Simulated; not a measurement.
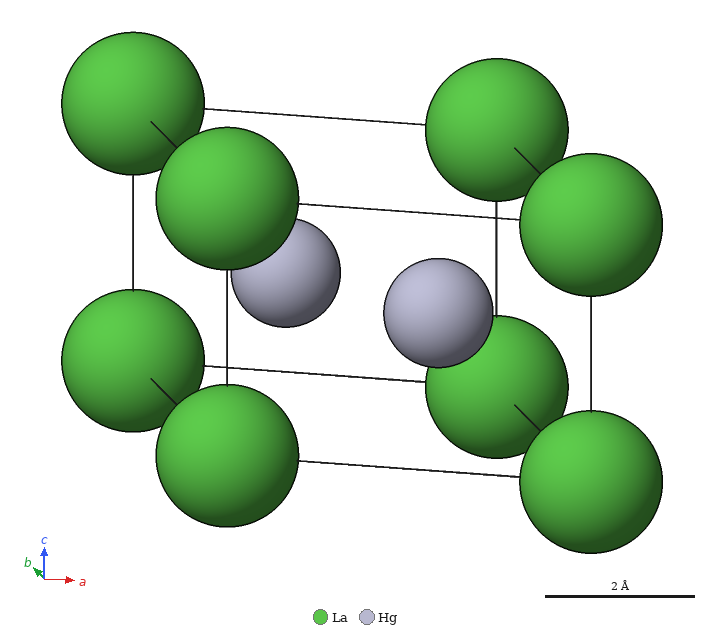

This spheres-only model is shown slightly off an axis. Thin lines show the conventional unit cell, with boundary atoms drawn in all their periodic places.

LaHg2, AlB₂ type, space group P6/mmm (No. 191), a = 5.095 Å, b = 5.095 Å, c = 3.592 Å, α = 90.00°, β = 90.00°, γ = 120.00°. The structure was taken from a structure type known for this compound. Earlier steps of the study may have refined or changed the cell and positions. The program was used for an electronic-structure calculation on it.

This one geometry was computed with an electronic-structure code (DFT, plane waves, PAW) at four levels of theory: PBE with spin-orbit coupling, PBEsol, LDA and r2SCAN.

Question: Which level gives the highest pressure at this volume, and what does that say about its equilibrium volume?

Answer: Highest: PBE with spin-orbit coupling (-0.9 GPa), which points to the largest equilibrium volume. Lowest, with the smallest volume: LDA (-6.0 GPa). Levels within 0.5 GPa of each other can't be told apart.

Question: How does the band gap change with the level of theory?

Answer: All levels give a metal.

Question: Collect the results in a table.

Answer:
| level | cutoff (eV) | k-mesh of the run's cell | gap (eV) | pressure (GPa) |
| --- | --- | --- | --- | --- |
| PBE with spin-orbit coupling | 420 | 10×10×8 | metal | -0.9 |
| PBEsol | 420 | 10×10×8 | metal | -3.8 |
| LDA | 420 | 10×10×8 | metal | -6.0 |
| r2SCAN | 500 | 10×10×8 | metal | -1.4 |

Gaps are taken on the k-mesh or band path of each run.

Wall time of the runs with 3 atoms in the input: LDA single point, 9.2 s; PBEsol single point, 9.3 s; r2SCAN single point, 32 s; PBE single point with spin-orbit coupling, 91 s. They ran on 2 threads of Arm Neoverse N1. Launch command: `dft run input.yaml --threads 2 --pin off --max-ram 2662MiB --backend cpu --events-out ev --progress --plain --runs-dir out`. This isn't a like-for-like benchmark. The hosts were shared with other jobs. The program was a development build.
